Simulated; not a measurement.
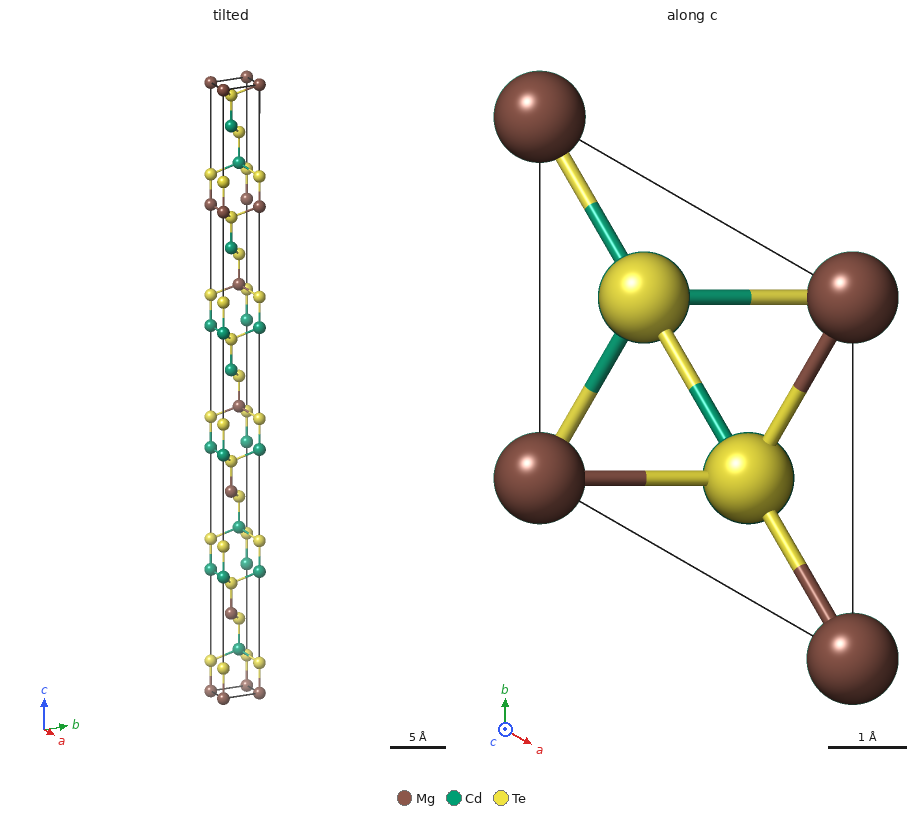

This ball-and-stick model is shown slightly off an axis and along the c axis. The conventional unit cell is drawn as a box. Cell: a = 4.65 Å, b = 4.65 Å, c = 56.82 Å, α = 90.00°, β = 90.00°, γ = 120.00°.

The starting point was a structure type filled with these elements by a generator (whether the compound takes this form wasn't checked). Earlier steps of the study, as a rule a relaxation of our own, may have changed the cell and positions, so they can lie some per cent off the listed ones. A calculation with the program used it as input.

What structure is drawn here?

The stoichiometry is Mg2Cd3Te5. Space group R3m (No. 160), lattice rhombohedral (trigonal R). The cell comprises 3 formula units: 6 Mg, 9 Cd, 15 Te. Mg bonds to four Te in a tetrahedral arrangement at about 2.8 Å. Each Cd has four Te in a tetrahedral arrangement at about 2.9 Å. With all contacts inside bonding distance counted, the coordination numbers are Te 4. The bonds build a three-dimensional framework.

Method used: unnamed code, DFT PBE, scalar-relativistic, plane waves, PAW. It ran with 420 eV cutoff, k-points about 0.26 Å⁻¹ apart, Gaussian smearing of 0.02 eV, no spin polarisation.

What does the calculation say: metal or gapped?

A semiconductor at this level, with a gap of 1.07 eV, direct.

Give the Bader charge of each element.

Mg +1.53 e; Cd +0.53 e; Te -1.28 to -0.53 e.

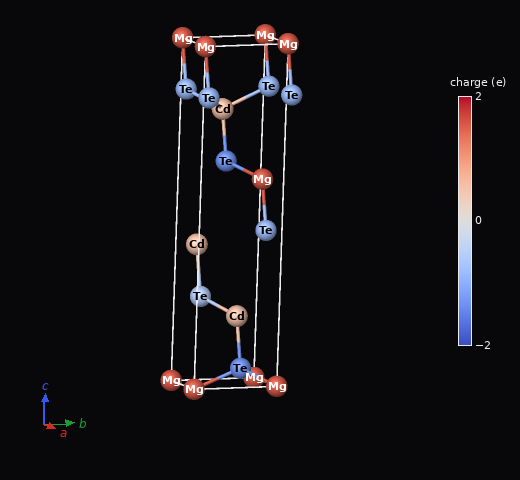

The atoms coloured by those charges. The run's cell of 10 atoms is drawn in a reduced setting, so axes and origin can differ from the first picture.

Has the structure come to rest?

Yes. All forces vanish to within 0.01 eV/Å. The pressure is 0.0 GPa, close to zero.

Time and hardware: the PBE single point behind this (10 atoms in its input) took 1.8 min on 4 threads of Intel Xeon 6975P-C (Granite Rapids), with a peak memory of 2.7 GiB. Command: `dft run input.yaml --threads 4 --pin off --max-ram 8192MiB --backend cpu --events-out ev --progress --plain --runs-dir out`. The host was shared, and the program was a development build.
